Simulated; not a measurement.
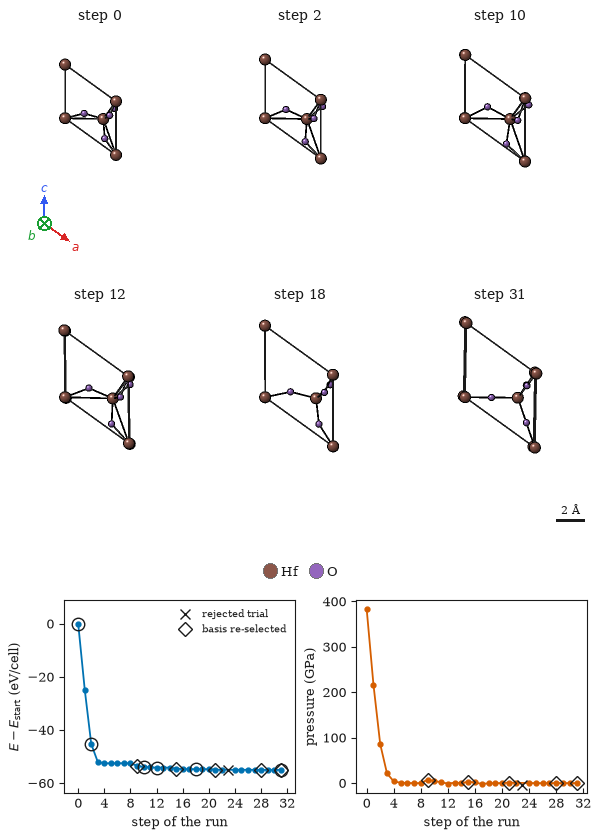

Frames of a relaxation of solid HfO2 (built on the SiO2-122 type type), marked on the history of the run. The picture is a ball-and-stick view of the cell of the calculation, seen along the b axis.

These are results of an electronic-structure code, DFT, PBEsol, plane waves, PAW, not measurements.

The input:
```yaml
crystal:
  lattice:
    - [-2.26135322, 2.26135322, 3.33701843]
    - [2.26135322, -2.26135322, 3.33701843]
    - [2.26135322, 2.26135322, -3.33701843]
  atoms:
    - { symbol: Hf, position: [0.0, 0.0, 0.0] }
    - { symbol: Hf, position: [0.75, 0.25, 0.5] }
    - { symbol: O, position: [0.375, 0.22178613, 0.34678613] }
    - { symbol: O, position: [0.97178613, 0.625, 0.84678613] }
    - { symbol: O, position: [0.77821387, 0.125, 0.15321387] }
    - { symbol: O, position: [0.875, 0.02821387, 0.65321387] }
kpoints:
  mp_grid: { grid: [6, 6, 6] }
hamiltonian:
  xc: pbesol
scf:
  occupations: { method: fermi_dirac, width: 0.03 }
relax:
  f_tol: 0.01
  cell: {}
  max_steps: 120
```

Run as
```bash
dft run input.yaml --threads 2 --pin off --max-ram 2211MiB --backend cpu --events-out ev --progress --plain --runs-dir out
```

> What happens along the run?

Over 25 accepted moves (31 points after the start) the energy falls by 55.017 eV per cell of the calculation. The largest force component goes from 24 to under 0.0001 eV/Å. The pressure goes from 383.16 to 0.01 GPa. The line search rejected the trial step at point 23 of the run, counted from 0. The SCF was repeated 5 times at an unchanged geometry on a basis and grid sized afresh for the cell, which shifted the energy by 0.921 eV per cell of the calculation at most. The largest moves relative to the cell, 0.61 Å, are those of O3, O4, O5 and O6. O3 goes along [0 −1 −1]. Hf stays in place. The drawn cell changes as follows: a = b = c 4.622 → 6.332 Å (+37.0 %), α 121.4° → 120.1°, β 121.4° → 120.1°, γ 87.6° → 89.9°; the volume changes by +162.7 %. Some distances before and after: Hf1–Hf2 2.810 → 3.876 Å, Hf1–O3 1.472 → 1.938 Å. Near contacts open: Hf1–Hf2 (2.81 → 3.88 Å). Among the angles between lasting bonds that change: Hf1–O3–Hf2 145.4° → 180.0°. The space group (tolerance 0.01 Å) goes from I-42d (No. 122) to I4_1/amd (No. 141). The run took 4.2 min on 2 threads of Arm Neoverse V1, on a shared host, peak memory 0.53 GiB. Energy changes below include the shifts from bases selected anew. From step 0 to 2: O atoms move most (0.29 Å), volume +31.3 %, energy −45.296 eV per cell of the calculation. From step 2 to 10: O atoms move most (0.16 Å), volume +24.9 %, energy −8.553 eV per cell of the calculation. From step 10 to 12: O atoms move most (0.22 Å), volume +18.5 %, energy −0.289 eV per cell of the calculation. From step 12 to 18: O atoms move most (0.38 Å), volume +22.0 %, energy −0.595 eV per cell of the calculation. From step 18 to 31: O atoms move most (0.52 Å), volume +10.9 %, energy −0.283 eV per cell of the calculation.

```tsv
step	E − E(0), meV/atom	largest force component, eV/Å	pressure, GPa	volume, Å³/atom	note
0	0.00	23.7326	383.16	11.376	
1	-4126.12	16.9503	217.05	13.077	
2	-7549.40	9.0342	85.85	14.932	
3	-8668.60	2.3127	21.58	15.913	
4	-8755.26	0.1767	3.70	16.301	
5	-8753.59	0.0040	0.84	16.604	
6	-8752.58	0.0244	0.25	16.713	
7	-8750.61	0.0025	-0.13	16.855	
8	-8751.01	0.0019	-0.02	16.832	
9	-8904.49	0.0993	7.56	16.832	same geometry, new basis
10	-8974.96	0.0917	4.71	18.643	
11	-9013.90	0.1466	1.80	20.403	
12	-9023.16	0.1645	-0.98	22.097	
13	-9022.84	0.1347	0.90	22.314	
14	-9023.69	0.0019	0.00	22.262	
16	-9116.47	0.0821	1.38	24.506	
17	-9118.42	0.1959	-1.81	27.238	
18	-9122.32	0.0988	-0.60	26.960	
19	-9122.11	0.0135	-0.03	27.279	
20	-9121.51	0.0006	-0.01	27.422	
21	-9154.61	0.0018	1.15	27.422	same geometry, new basis
22	-9160.41	0.0094	0.68	28.820	
23	-9145.07	0.0083	-3.20	31.013	rejected
24	-9161.56	0.0196	0.07	29.615	
25	-9161.72	0.0054	0.02	29.843	
27	-9161.71	0.0000	0.00	29.864	
28	-9169.31	0.0000	0.08	29.864	same geometry, new basis
29	-9169.38	0.0001	0.00	29.892	
30	-9169.40	0.0001	0.00	29.890	
31	-9169.45	0.0001	0.01	29.890	same geometry, new basis
```
